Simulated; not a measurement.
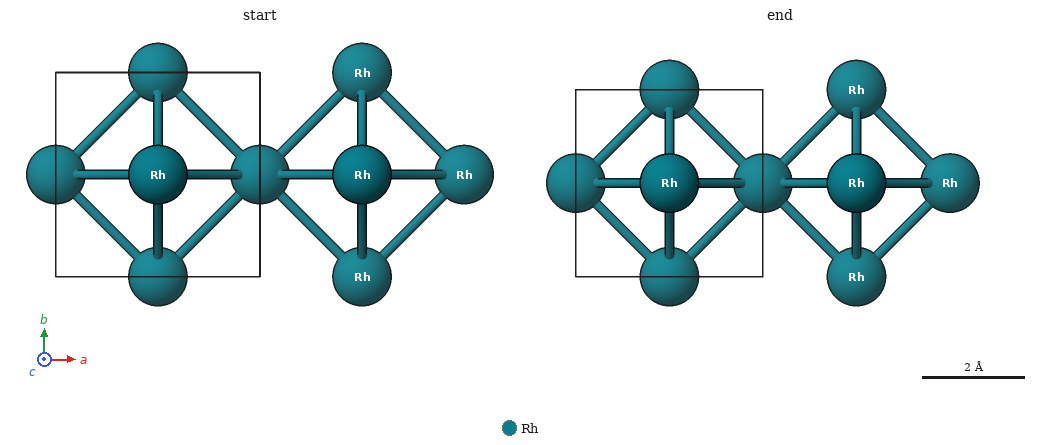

The structure of crystalline Rh (a generated structure, set up in Pm-3m) (coarse preliminary run) before (left) and after (right) a relaxation, at one scale.

Style: ball-and-stick. Shown: the cell of the calculation, repeated 2 × 1 × 1 with one cell outlined, along the c axis.

All numbers below come from DFT PBE, scalar-relativistic, plane waves, PAW.

Input file:
```yaml
crystal:
  lattice:
    - [4.0245443, 0.0, 0.0]
    - [0.0, 4.0245443, 0.0]
    - [0.0, 0.0, 4.0245443]
  atoms:
    - { symbol: Rh, position: [0.0, 0.5, 0.5] }
    - { symbol: Rh, position: [0.5, 0.0, 0.5] }
    - { symbol: Rh, position: [0.5, 0.5, 0.0] }
basis:
  ecutwfc: 420
kpoints:
  mp_grid: { grid: [4, 4, 4] }
hamiltonian:
  xc: pbe
scf:
  occupations: { method: gaussian, width: 0.1 }
  lower_state_search: "off"
output:
  forces: true
  stress: true
  eigenvalues: true
relax:
  adjacent_minimum: "off"
  f_tol: 0.04
  max_steps: 70
  cell: { stress_tol: 0.4 }
```

Run as
```bash
dft run input.yaml --threads 1 --pin off --max-ram 2560MiB --backend cpu --events-out ev --progress --plain --runs-dir out
```

Summarise the run.

Answer. No atom moves by more than 0.005 Å relative to the cell. The volume changes by −23.0 %, with a = b = c 4.025 → 3.688 Å (−8.4 %). Among the contacts that change: Rh1–Rh2 2.846 → 2.608 Å. The space group stays Pm-3m (No. 221). The energy falls by 511 meV per atom in 3 accepted moves (4 points after the start). All forces vanish by symmetry, so only the cell relaxes. Pressure: −24.63 GPa at the start and −0.33 GPa at the end. At 1 point the geometry stayed and the basis and grid were re-selected for the new cell (energy shift of 2.3 meV per atom at most each time).

Limits of the set-up: the k-point mesh may be coarse for a cell with partly filled bands.

Run time: the PBE cell relaxation behind this (3 atoms in its input) needed 5.5 s of wall time on one thread of Arm Neoverse V2, with a peak memory of 0.29 GiB. The host was shared, so the time is rough. The program was a development build.
